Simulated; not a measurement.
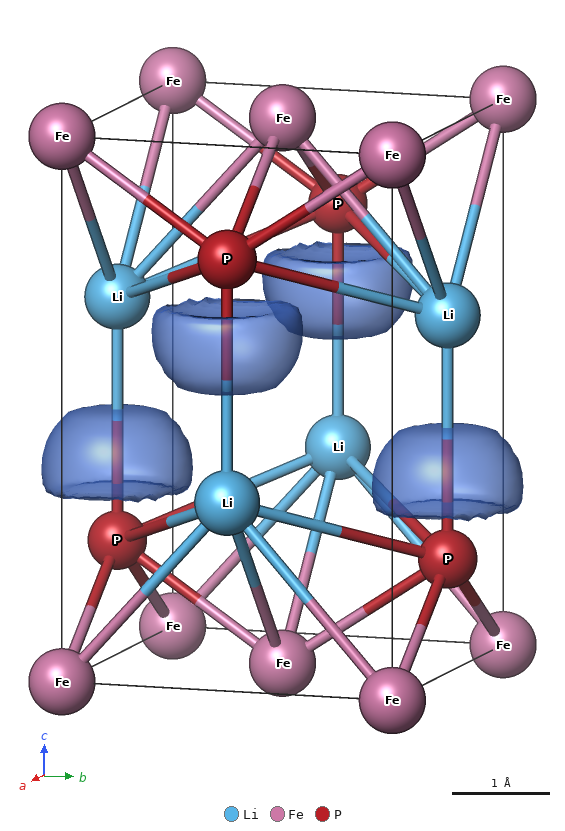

The picture shows: LiFeP. Isosurface of the electron localisation function at 0.8 (blue), seen slightly off an axis. Core shells and regions of very low density are left out. Sticks mark near contacts.

Space group P4/nmm; a generated structure, not necessarily the stable one; computed without spin polarisation.

The calculation used an electronic-structure code, DFT LDA, scalar-relativistic, plane waves, PAW.

Core electrons are frozen (PAW), and the valence fields are smoothed inside the atomic spheres.

Question: What do the ELF domains correspond to?

Answer: At this value the surface marks out two lobes of the valence shell of P pointing towards Li, counted in one cell of 6 atoms. Regions shared between cells count once. Along the contacts the grid gives the following. Fe–P (2.17 Å): the ELF peaks at about 0.75 in the valence shell of P, 0.8 Å from its nucleus, and is about 0.45 at the midpoint. Li–P (2.56 Å): the ELF peaks at about 0.95 in the valence shell of P, 1.0 Å from its nucleus, and is about 0.90 at the midpoint.

Question: Does the calculation give a band gap?

Answer: It has no gap at the Fermi level at this level of theory.

Cost: the LDA cell relaxation behind this (6 atoms in its input) needed 60 s on 2 threads of Intel Xeon at 2.7 GHz, with a peak memory of 0.5 GiB. Launch command: `dft run input.yaml --threads 2 --pin off --max-ram 5120MiB --backend cpu --events-out ev --progress --plain --runs-dir out`. The host was shared with other jobs. The program was a development build.
